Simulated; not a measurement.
System: Sn.

Computed with an electronic-structure code: a formula put on the sites of a structure type, uncorrected energy per atom over the elements' standard states (H N O F Cl as gases), plane-wave PAW DFT, cell and atoms relaxed at 0 K and 0 GPa, spin start parallel or as listed, metals to 4 meV/atom. Level: PBE, no spin polarisation.

- wave cutoff: 420 eV

The names give the starting types; a cell can relax into another structure.

What does the calculation give for the energy above the element's standard state of each starting structure type? The cases: alpha-gallium type; beta-tungsten (A15); lonsdaleite type.

The lowest is lonsdaleite type, at 0.016 eV/atom; the next, alpha-gallium type, is 0.094 eV/atom higher. In rising order: lonsdaleite type (0.016), alpha-gallium type (0.110), beta-tungsten (A15) (0.126), in eV/atom. The volume per atom, in Å³, is 32.01 for alpha-gallium type, 28.50 for beta-tungsten (A15) and 36.75 for lonsdaleite type. The final space group number is 64 for alpha-gallium type, 223 for beta-tungsten (A15) and 194 for lonsdaleite type.

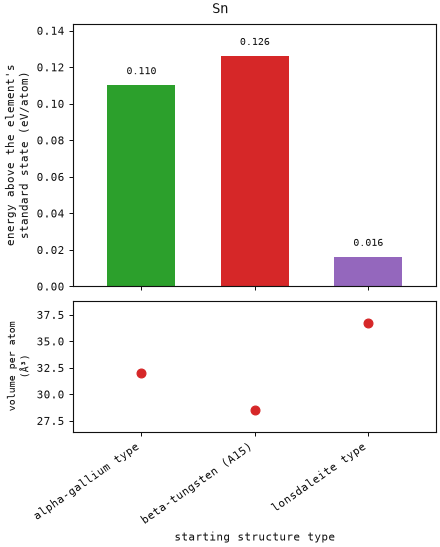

Cost: 3 timed runs behind this (PBE cell relaxation; inputs of 4 to 8 atoms) took 41 s to 6.5 min of wall time each, on one thread (processor not recorded). The program was a development build.
